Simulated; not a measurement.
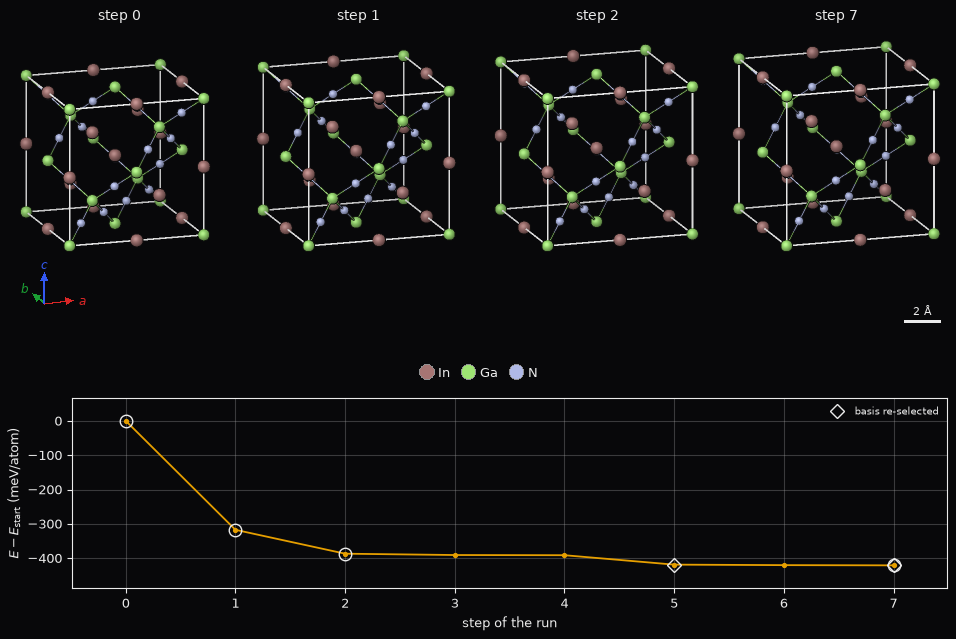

Frames of a relaxation of crystalline InGaN2 (a generated structure, set up in Fd-3m) (coarse preliminary run), marked on the history of the run. Style: ball-and-stick. Shown: the conventional cell (4 times the calculation's cell), slightly off an axis. Lengths and directions refer to the drawn axes.

Method: DFT PBE, scalar-relativistic, plane waves, PAW. Settings: plane-wave cutoff 420 eV; k-point mesh 4 × 4 × 4; occupations gaussian; smearing width 0.1 eV; collinear spin; cell and atoms relaxed; force threshold 0.04 eV/Å; at most 70 steps.

Q: What happens along the run?

A: The atoms keep their places relative to the cell (all moves are under 0.005 Å). The drawn cell changes as follows: a = b = c 7.851 → 8.623 Å (+9.8 %); the volume changes by +32.5 %. Among the contacts that change: Ga–N 1.700 → 1.867 Å. The space group stays Fd-3m (No. 227). Over 5 accepted moves (7 points after the start) the energy falls by 421 meV per atom. All forces vanish by symmetry, so only the cell relaxes. The pressure goes from 34.65 to 0.27 GPa. At 2 points the geometry stayed and the basis and grid were re-selected for the new cell (energy shift of 27.5 meV per atom at most each time). The run took 2.3 min on 1 thread of Intel(R) Xeon(R) Processor @ 2.50GHz (Skylake/Cascade Lake), on a shared host, peak memory 0.55 GiB. Energy changes below include the shifts from bases selected anew. From step 0 to 1: volume +15.3 %, energy −317 meV per atom. From step 1 to 2: volume +9.1 %, energy −69.6 meV per atom. From step 2 to 7: volume +5.3 %, energy −34.0 meV per atom.

```csv
step,"E − E(0), meV/atom","pressure, GPa","volume, Å³/atom",note
0,0.00,34.65,15.123,
1,-317.49,12.27,17.441,
2,-387.07,2.89,19.035,
3,-390.95,-0.60,19.804,
4,-391.46,-0.02,19.667,
5,-418.94,1.58,19.667,"same geometry, new basis"
6,-420.41,0.26,20.040,
7,-421.03,0.27,20.040,"same geometry, new basis"
```
